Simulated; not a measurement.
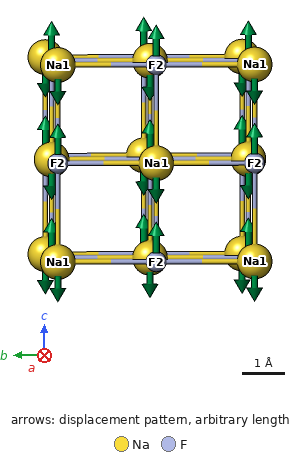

The lowest optical mode of solid NaF (a generated structure), space group Fm-3m (No. 225), at the zone centre. The green arrows are the displacements of the atoms (eigenvector over the root of the mass), of arbitrary overall length and sign. Style: ball-and-stick. Shown: the conventional cell (4 times the calculation's cell), from a free direction. Lengths and directions refer to the drawn axes.

Theory: DFT PBE, scalar-relativistic, plane waves, PAW. Set-up: plane-wave cutoff 420 eV; k-point mesh 8 × 8 × 8; occupations fixed; no spin polarisation.

Frequencies are those without the non-analytic (LO–TO) term.

Q: Is the structure stable against all modes at this point?

A: Yes: this softest mode has a real frequency, and so have all others here. That speaks for this wave vector alone: the rest of the zone isn't judged here. This is the T₁u mode (triply degenerate; one member of the set is drawn) at 224 cm⁻¹, the only optical level, infrared-active by symmetry. The F sublattice moves against the Na sublattice, along c; it stretches short F–Na bonds (2.35 Å); the kinetic energy is shared as F 55 %, Na 45 %. Its infrared intensity is 6.9 (D/Å)²/amu for the set. The value is the transverse one; the longitudinal partner lies at 389 cm⁻¹.

Cost: the PBE phonon run behind this took 2 min on one thread of AMD EPYC 7R43 (Zen 3), with a peak memory of 0.69 GiB. Launch command: `dft run input.yaml --threads 1 --pin off --max-ram 2048MiB --backend cpu --events-out ev --progress --plain --runs-dir out`. The host was shared, and the program was a development build.
